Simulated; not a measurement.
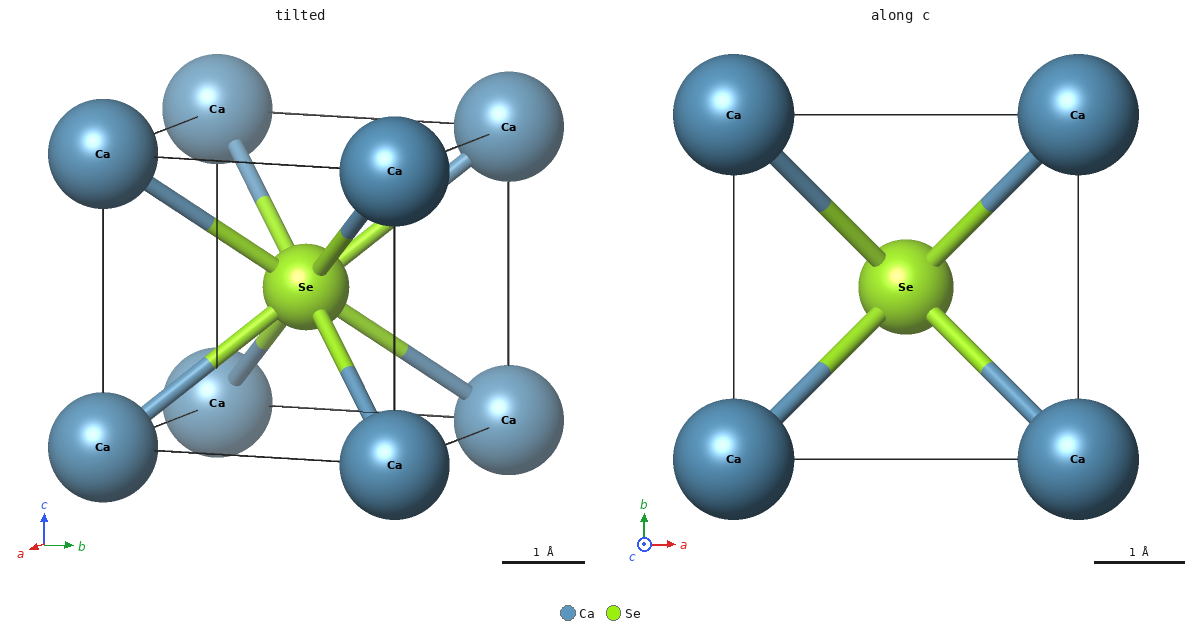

Structure drawing (ball-and-stick), viewed slightly off an axis and along the c axis. The conventional unit cell is outlined; an atom on or near a face, edge or corner is repeated at each equivalent position.

CaSe, space group P4/mmm (No. 123), a = 3.850 Å, b = 3.850 Å, c = 3.652 Å, α = 90.00°, β = 90.00°, γ = 90.00°. It goes back to a structure type filled with these elements by a generator (whether the compound takes this form wasn't checked). The cell was then strained or its atoms displaced on purpose. A calculation with the program used it as input.

This one geometry was computed with an electronic-structure code (DFT, plane waves, PAW) at three levels of theory: PBE, HSE06 and r2SCAN. It was relaxed with r2SCAN and then strained.

> How does the band gap change with the level of theory?

PBE: a gap of 0.40 eV, direct; r2SCAN: a gap of 0.84 eV, direct; HSE06: a gap of 1.14 eV, direct.

> Collect the results in a table.

| level | cutoff (eV) | k-mesh of the run's cell | gap (eV) | pressure (GPa) |
| --- | --- | --- | --- | --- |
| PBE | 420 | 8×8×8 | 0.40 | -4.3 |
| HSE06 | 420 | 6×6×6 | 1.14 | -4.9 |
| r2SCAN | 500 | 8×8×8 | 0.84 | -5.1 |

Gaps are taken on the k-mesh, the band path or extra points of each run.

Wall times with 2 atoms in the input: PBE single point, 1.8 s; r2SCAN single point, 3.8 s; HSE06 single point, 47 s. They ran on 4 threads (processor not recorded). This isn't a like-for-like benchmark. The program was a development build.
